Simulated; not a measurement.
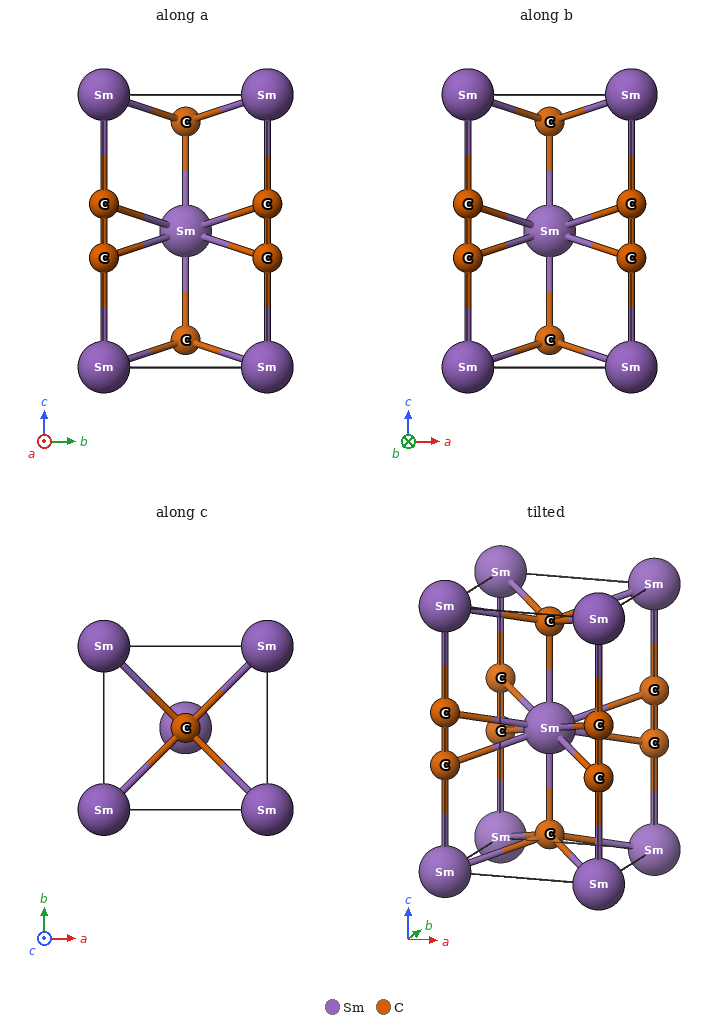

This ball-and-stick model is shown along the a axis, along the b axis, along the c axis and slightly off an axis. The conventional unit cell is drawn as a box.

Lattice parameters: a = 3.8745 Å, b = 3.8745 Å, c = 6.4605 Å, α = 90.000°, β = 90.000°, γ = 90.000°.

Record the structure as a CIF with its space group and independent sites, with free fractional coordinates to two decimals.

```cif
data_structure
_symmetry_space_group_name_H-M 'I 4/m m m'
_symmetry_Int_Tables_number 139
_cell_length_a 3.8745
_cell_length_b 3.8745
_cell_length_c 6.4605
_cell_angle_alpha 90.000
_cell_angle_beta 90.000
_cell_angle_gamma 90.000
_cell_volume 96.98
loop_
_atom_site_label
_atom_site_type_symbol
_atom_site_symmetry_multiplicity
_atom_site_Wyckoff_symbol
_atom_site_fract_x
_atom_site_fract_y
_atom_site_fract_z
_atom_site_occupancy
Sm1 Sm 2 a 0.00 0.00 0.00 1
C1 C 4 e 0.00 0.00 0.40 1
```

The cell started as a structure type filled with these elements by a generator (whether the compound takes this form wasn't checked). A relaxation with DFT PBE, scalar-relativistic, plane waves, PAW gave the geometry drawn.

Cost: the PBE cell relaxation behind this (3 atoms in its input) needed 40 s of wall time on 2 threads of Arm Neoverse V2, with a peak memory of 0.53 GiB. Command: `dft run input.yaml --threads 2 --pin off --max-ram 2662MiB --backend cpu --events-out ev --progress --plain --runs-dir out`. The host was shared, and the program was a development build.
